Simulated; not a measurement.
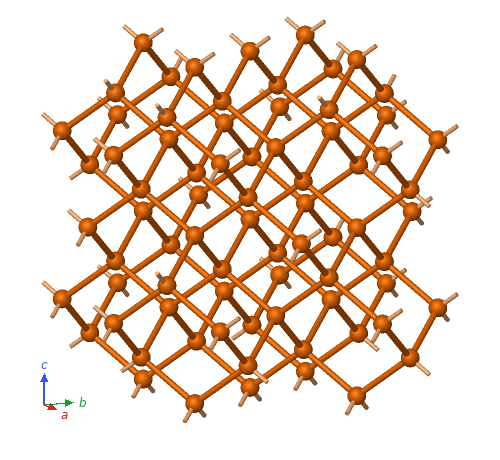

A cut-out of a periodic net derived from a crystal structure. Nodes are coloured by topological kind. Edges to nodes outside the piece are drawn as stubs.

### Classify the net: periodicity, connectivity, name.

A uninodal 4-connected, three-periodic net. It is the dia net, known from diamond, zinc blende and cristobalite.

### Give point symbol and coordination sequence.

6⁶, sequence 4, 12, 24, 42, 64.

The net was derived as follows. CrSe (space group F-43m, No. 216): coordinates from a relaxation with DFT, PBE, PAW with the program's default frozen-core files, scalar-relativistic; the starting structure was generated, so it need not be a known form of this composition. Bonds are taken as Cr–Se below 2.8 Å; no other contact counts. The graph is simplified in the usual way: terminal and isolated atoms are pruned, two-connected atoms become edges. Cr and Se are 4-connected nodes.

Time and hardware: the run behind this (2 atoms in its input) took 69 s (wall time) on one thread of Arm Neoverse V1. The host was shared, so the time is rough. The program was a development build.
